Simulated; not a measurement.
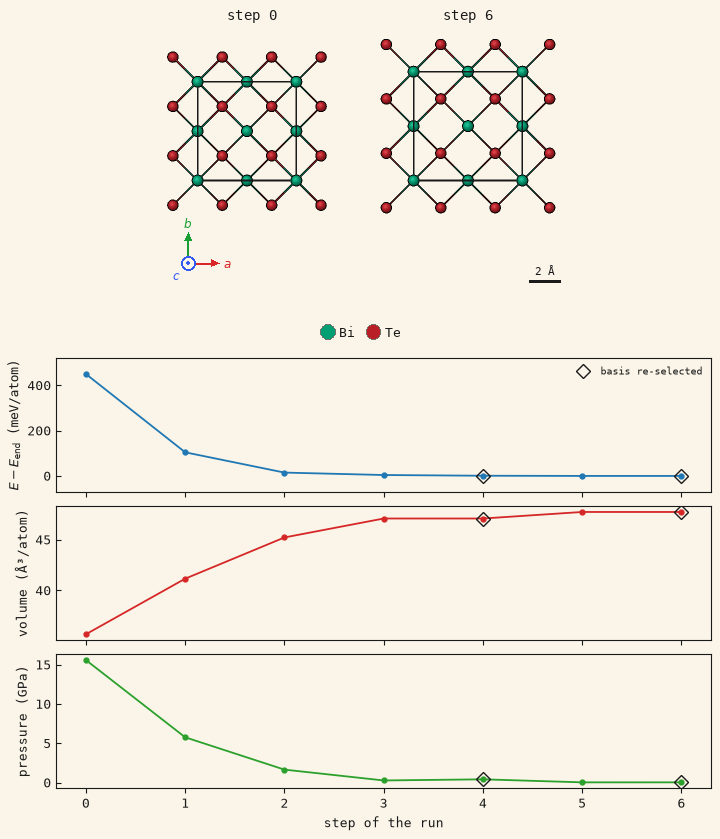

First and last geometry of a relaxation of crystalline BiTe (built on the zinc blende_216 type) (coarse preliminary run), with the history of the run. A ball-and-stick model of the conventional cell (4 times the calculation's cell), seen along the c axis. Lengths and directions refer to the drawn axes.

Case: zinc blende type (F-43m, No. 216).

Level of theory: DFT PBE, scalar-relativistic, plane waves, PAW. Set-up: plane-wave cutoff 420 eV; k-point mesh 4 × 4 × 4; occupations gaussian; smearing width 0.1 eV; no spin polarisation; cell and atoms relaxed; force threshold 0.04 eV/Å; at most 70 steps.

> Did the run converge, and what did it change?

It converged. No atom moves by more than 0.005 Å relative to the cell. The volume changes by +33.8 %, with a = b = c 6.584 → 7.255 Å (+10.2 %). Near-neighbour distances that change, for instance: Bi–Te 2.851 → 3.141 Å. The space group stays F-43m (No. 216). After 4 accepted moves (6 points after the start) the energy has fallen by 450 meV per atom. All forces vanish by symmetry, so only the cell relaxes. The pressure goes from 15.59 to 0.03 GPa. The SCF was repeated twice at an unchanged geometry on a basis and grid sized afresh for the cell, which shifted the energy by 3.2 meV per atom at most. Cost: 9.4 s on 1 thread of Intel(R) Xeon(R) 6975P-C (Granite Rapids), on a shared host, peak memory 0.38 GiB.

```tsv
step	E − E(0), meV/atom	pressure, GPa	volume, Å³/atom	note
0	0.00	15.59	35.679	
1	-345.44	5.76	41.155	
2	-434.91	1.65	45.218	
3	-445.65	0.28	47.086	
4	-448.84	0.42	47.086	same geometry, new basis
5	-449.66	0.04	47.730	
6	-449.75	0.03	47.730	same geometry, new basis
```
